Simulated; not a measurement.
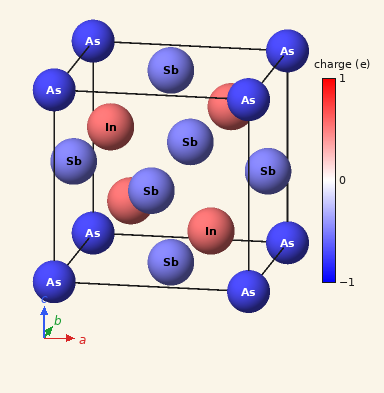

This spheres-only model is shown slightly off an axis. The simulation cell is drawn as a box. The atoms of this In4Sb3As cell are coloured by their Bader charge.

All computed values are from DFT PBE, scalar-relativistic, plane waves, PAW. Settings: plane-wave cutoff 420 eV, 6×6×6 k-mesh, Gaussian smearing of 0.1 eV, no spin polarisation.

Which atoms are positive and which negative?

Answer. Most positive: In; most negative: As. Charges: about In +0.5 e; Sb -0.5 e; As -0.7 e.

The structure was taken from a structure type filled with these elements by a generator (whether the compound takes this form wasn't checked). Earlier steps of the study, as a rule a relaxation of our own, may have changed the cell and positions, so they can lie some per cent off the listed ones. It went into a calculation with the program.

Timing: the PBE single point behind this (8 atoms in its input) took 44 s of wall time on 4 threads of Intel Xeon 6975P-C (Granite Rapids), with a peak memory of 1.5 GiB. The host was shared, so the time is rough. The program was a development build.
